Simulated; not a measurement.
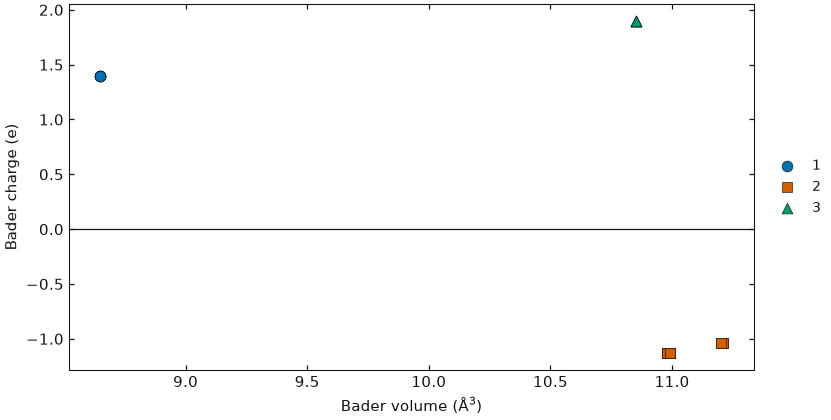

Bader charges of the atoms (positive: electrons lost), against the volumes of their basins.

Structure: InNiO₃, space group P6_3/mmc, 20 atoms in the cell, a structure borrowed from another compound; a = 3.22 Å, b = 3.22 Å, c = 23.44 Å, α = 90.00°, β = 90.00°, γ = 60.00°.

Level of theory: DFT with PBE, PAW plane waves, Ueff = 6.49 eV on Ni d, spin-polarised, 6×6×1 k mesh.

Which number is which element?

Answer. 1 is Ni; 2 is O; 3 is In. The Bader charges are In +1.90 e, Ni +1.40 e and O from −1.13 to −1.04 e.

The structure was built from a prototype or by substitution, so it need not be a known phase. The atoms aren't at rest in this cell (largest force 0.9 eV/Å), so the relaxed material can differ. The cell is at 27 GPa in this functional.

The run behind this (20 atoms in its input) needed 67 s on 4 threads (processor not recorded). The program was a development build.
